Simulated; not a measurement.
Consider AlGaAs2.

The calculation's input:

```
crystal:
  lattice:
    - [1.8584259008, 1.0729626941, 6.2356433193]
    - [-1.8584259008, 1.0729626941, 6.2356433193]
    - [0.0, -2.1459253882, 6.2356433193]
  atoms:
    - { symbol: Al, position: [1.0, 0.0, 0.0] }
    - { symbol: Ga, position: [0.5, 0.5, 0.5] }
    - { symbol: As, position: [0.252254975, 0.252254975, 0.252254975] }
    - { symbol: As, position: [0.747745025, 0.747745025, 0.747745025] }
kpoints:
  mp_grid: { grid: [8, 8, 8] }
  band_path:
    path:
      - [[0.0, 0.0, 0.0], [0.5, 0.5, 0.5], [0.8135947738632, 0.1864052261368, 0.5]]
      - [[0.5, -0.1864052261368, 0.1864052261368], [0.5, 6.370305129017e-18, -6.430868779239e-17], [0.0, 0.0, 0.0], [0.3432026130684, -0.3432026130684, 7.574739977407e-18]]
      - [[0.6567973869316, -5.793838266338e-17, 0.3432026130684], [0.5, 1.274061025803e-17, 0.5], [0.0, 0.0, 0.0]]
    npoints: 10
hamiltonian:
  xc: pbe
scf:
  occupations: { method: fermi_dirac, width: 0.02 }
  n_extra_bands: 5
output:
  forces: true
  stress: true
  eigenvalues: true
  write_density: true
  write_potential: true
  elf: true
  volumetric_format: npy
```

Command:

```sh
dft run input.yaml --threads 2 --pin off --max-ram 2211MiB --backend cpu --events-out ev --progress --plain --runs-dir out
```

Below, planes, directions and counts refer to the conventional cell (a = 3.72 Å, b = 3.72 Å, c = 18.71 Å, α = 90.00°, β = 90.00°, γ = 120.00°).

Space group R-3m; started from the ordered alloy on rocksalt lattice prototype, which need not be the ambient phase; computed pressure about 2 GPa in this cell.

Theory: DFT, PBE, plane waves, PAW.

Predict the valence pseudo-density and electron localisation function between the atoms.

Al–As (2.63 Å): ρ at the midpoint is about 0.34 e/Å³; the ELF peaks at about 0.80 between the atoms.
Ga–As (2.68 Å): the density is about 0.32 e/Å³ at the midpoint; the ELF is about 0.60 at the midpoint.

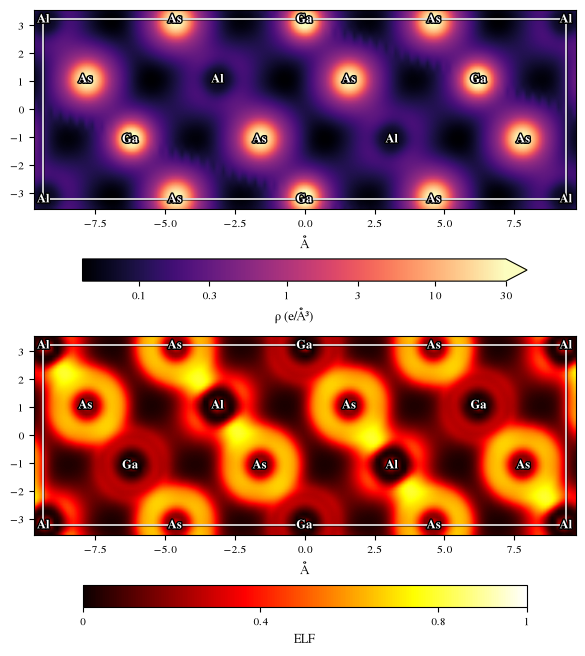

Computed valence pseudo-density and electron localisation function on the (110) plane of the conventional cell, in this order. 

Core electrons are frozen (PAW), and the valence fields are smoothed inside the atomic spheres.

Time and hardware: the PBE band structure behind this (4 atoms in its input) took 5.6 s (wall time) on 2 threads of Arm Neoverse V2. The host was shared with other jobs. The program was a development build.
